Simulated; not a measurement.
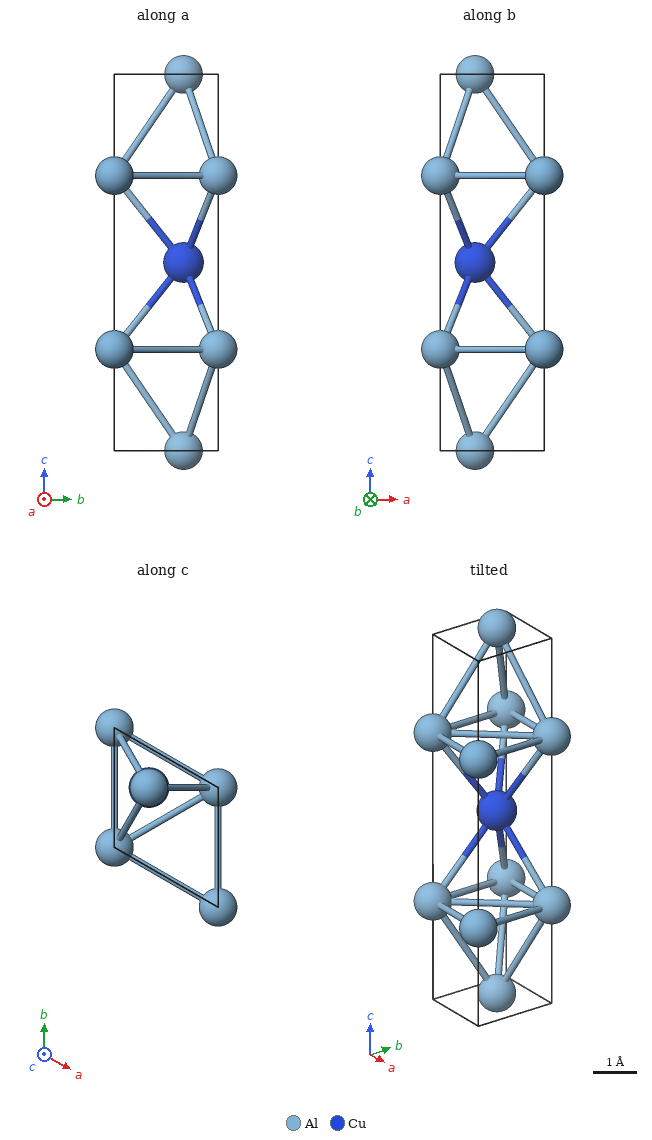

Drawn in the ball-and-stick manner and seen along the a axis, along the b axis, along the c axis and slightly off an axis. Atoms at the boundary of the conventional unit cell (the box) are drawn once for each face, edge or corner they touch.

Lattice parameters: a = 2.817 Å, b = 2.817 Å, c = 8.854 Å, α = 90.00°, β = 90.00°, γ = 120.00°. Put a along x and b in the xy plane.

Put the structure into a POSCAR file, with free fractional coordinates to two decimals.

```
Al Cu
1.0
     2.817    0.000    0.000
    -1.408    2.439    0.000
     0.000    0.000    8.854
Al Cu
3 1
Direct
  0.00 0.00 0.73
  0.00 0.00 0.27
  0.3333 0.6667 0.00
  0.3333 0.6667 0.50
```

The structure was taken from a structure type filled with these elements by a generator (whether the compound takes this form wasn't checked). The final geometry of a relaxation with DFT PBE, scalar-relativistic, plane waves, PAW is shown.

The PBE cell relaxation behind this (4 atoms in its input) took 3.4 min on one thread of Arm Neoverse V1, with a peak memory of 0.46 GiB. The host was shared, so the time is rough. The program was a development build.
